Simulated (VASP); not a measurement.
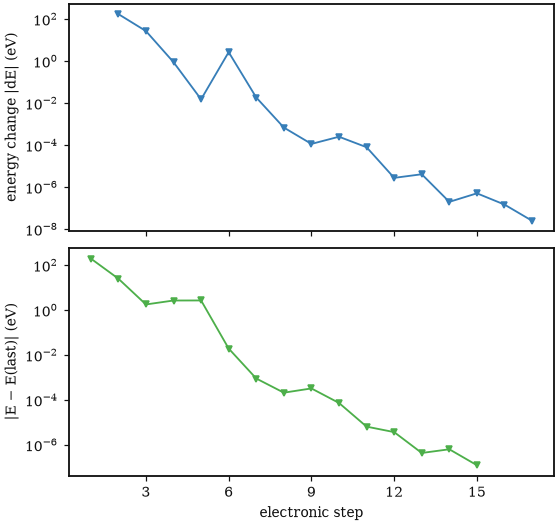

Plot: Electronic steps of a calculation: energy change |dE|, distance of the free energy from its last value. The run: Ge (I4_1/amd, 2 atoms in the cell), by VASP 6.6.1, DFT, r2SCAN, plane waves, PAW; cutoff 520 eV, 8×8×8 k-mesh, Fermi–Dirac smearing of 0.02 eV. Energy differences below 3 × 10⁻⁸ eV aren't drawn.

Converged, in 17 steps. The energy change falls unevenly and jumps up by a factor of two or more 3 times on the way down, most sharply at step 6 (by a factor of about 200). The jump at step 6 comes where the charge density, held fixed for the first 5 steps, starts to be updated. The energy change starts near 200 and ends near 3 × 10⁻⁸ eV.

Time and hardware: the r2SCAN single point behind this (2 atoms in its input) took 3.3 min on one MPI rank of Intel Xeon Platinum 8488C. The command was `mpirun -np 1 vasp_std`. The host was shared with other jobs, which can slow a run.
